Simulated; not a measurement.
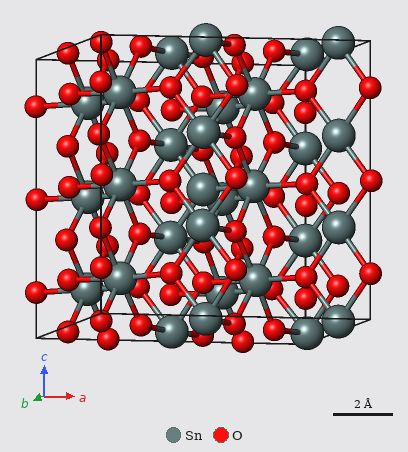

Starting structure of a defect cell of composition Sn25O47. The picture is a ball-and-stick view of the cell of the calculation (origin shifted), seen from a free direction.

These are results of DFT, PBEsol, PAW, plane waves, not measurements.

(plane-wave cutoff 420 eV; k-point mesh 1 × 1 × 1; mesh shifted by (0.25, 0.25, 0.25); no spin polarisation; atoms relaxed in a fixed cell; force threshold 0.03 eV/Å; at most 80 steps)

```xyz
72
Lattice="9.5381 0.0000 0.0000 0.0000 9.5381 0.0000 0.0000 0.0000 9.6363" Properties=species:S:1:pos:R:3 pbc="T T T"
Sn    0.0047    0.0219    0.0043
Sn    0.0203    0.0245    3.2611
Sn    0.0193    0.0151    6.4356
Sn    0.0376    4.7440    0.0308
Sn    9.5144    4.7494    3.2310
Sn    9.5069    4.7405    6.4122
Sn    4.8423    9.5255    9.6333
Sn    4.7363    0.0211    3.2208
Sn    4.7777    0.0467    6.4519
Sn    4.7937    4.7826    9.6166
Sn    4.7516    4.7840    3.2327
Sn    4.7575    4.7745    6.4352
Sn    2.3910    2.4011    1.5607
Sn    2.3904    2.3921    4.7976
Sn    2.3737    2.4051    7.9886
Sn    2.3600    7.1399    1.6102
Sn    2.3858    7.1469    4.7934
Sn    2.3833    7.1521    8.0421
Sn    7.1887    2.3704    1.5961
Sn    7.1021    2.4153    4.8440
Sn    7.1566    2.3813    8.0335
Sn    7.1502    7.1787    1.5908
Sn    7.1582    7.2113    4.8369
Sn    7.1659    7.1193    7.9944
Sn    5.6788    3.8420    4.8301
O     1.4845    1.4319    9.6141
O     1.4713    1.4866    3.2105
O     1.4149    1.4936    6.4378
O     1.4643    6.2305    0.0301
O     1.4228    6.2671    3.2120
O     1.4589    6.2203    6.4451
O     6.2073    1.4459    9.6134
O     6.2404    1.4451    3.1767
O     6.2425    1.4846    6.4248
O     6.2360    6.2326    0.0103
O     6.2723    6.2288    3.2415
O     6.2300    6.2542    6.4226
O     3.3483    3.3181    0.0438
O     3.2975    3.2957    3.1971
O     3.3009    3.3225    6.4166
O     3.3331    8.0801    9.6274
O     3.3039    8.0534    3.1997
O     3.3076    8.1117    6.4130
O     8.0564    3.2797    9.6168
O     8.0595    3.3101    3.1955
O     8.0688    3.2994    6.4623
O     8.0955    8.0552    0.0030
O     8.0812    8.0891    3.2316
O     8.0505    8.0696    6.4064
O     0.9240    3.8994    1.6024
O     0.9340    3.8245    4.8036
O     0.9541    3.8108    8.0239
O     0.9166    8.6080    1.5943
O     0.9431    8.6214    4.8081
O     0.8984    8.5986    8.0183
O     5.6822    3.8284    1.6099
O     5.6496    3.8627    8.0377
O     5.6775    8.5899    1.6206
O     5.7074    8.6183    4.8036
O     5.7265    8.6153    8.0057
O     3.8419    0.9232    1.6291
O     3.8035    0.9305    4.8243
O     3.8294    0.9258    8.0526
O     3.8353    5.6953    1.5876
O     3.8525    5.7078    4.7951
O     3.8430    5.7014    8.0282
O     8.6196    0.9278    1.6007
O     8.6386    0.8865    4.8195
O     8.6112    0.9392    8.0403
O     8.5608    5.7018    1.6248
O     8.6201    5.6824    4.8176
O     8.5963    5.6872    8.0578
```

Where does the relaxation end?

The largest move is that of Sn25, 1.24 Å along +a. By element the largest moves are Sn 1.24 Å, O 0.40 Å. The cell doesn't change. Among the contacts that change: Sn20–O59 3.615 → 2.203 Å, Sn25–O71 3.470 → 2.199 Å, Sn12–Sn25 2.072 → 2.978 Å, Sn20–O46 2.082 → 2.959 Å. New near contacts form, among them: Sn20–O59 (3.62 → 2.20 Å), Sn25–O45 (2.94 → 2.10 Å), Sn25–O46 (2.94 → 2.12 Å), Sn25–O71 (3.47 → 2.20 Å). Near contacts open, among them: Sn20–O45 (2.11 → 2.96 Å), Sn20–O46 (2.08 → 2.96 Å). Among the angles between lasting bonds that change: Sn25–Sn20–O68 178.9° → 102.2°, O33–Sn20–O34 103.4° → 139.0°, Sn11–Sn25–Sn12 101.2° → 68.8°. The energy falls by 13.894 eV per cell of the calculation in 15 geometry steps. The largest force component goes from 16 to 0.016 eV/Å.

Step by step:

```csv
step,"E − E(0), meV/atom","largest force component, eV/Å"
0,0.00,16.2829
1,-101.14,7.1081
2,-148.51,2.1668
3,-161.77,0.3638
4,-162.34,0.4315
5,-165.27,0.6152
6,-169.68,0.9011
7,-174.46,0.8228
8,-178.29,0.6421
9,-182.42,0.6005
10,-186.57,0.4054
11,-189.66,0.8386
12,-192.13,0.5140
13,-192.27,0.5719
14,-192.93,0.1072
15,-192.98,0.0164
```

The end point in the same view:

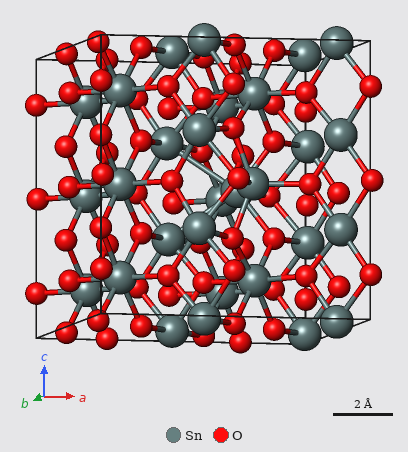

Time and hardware: the PBEsol relaxation behind this (72 atoms in its input) took 20 s on one NVIDIA GB300 GPU, with 8 threads of Arm Neoverse V2. The command was `dft run in.yaml --threads 8 --pin off --max-ram 118750MiB --runs-dir r --events-out ev --progress --plain --backend cuda --devices 0,`. The host was shared, so the time is rough. The program was a development build.
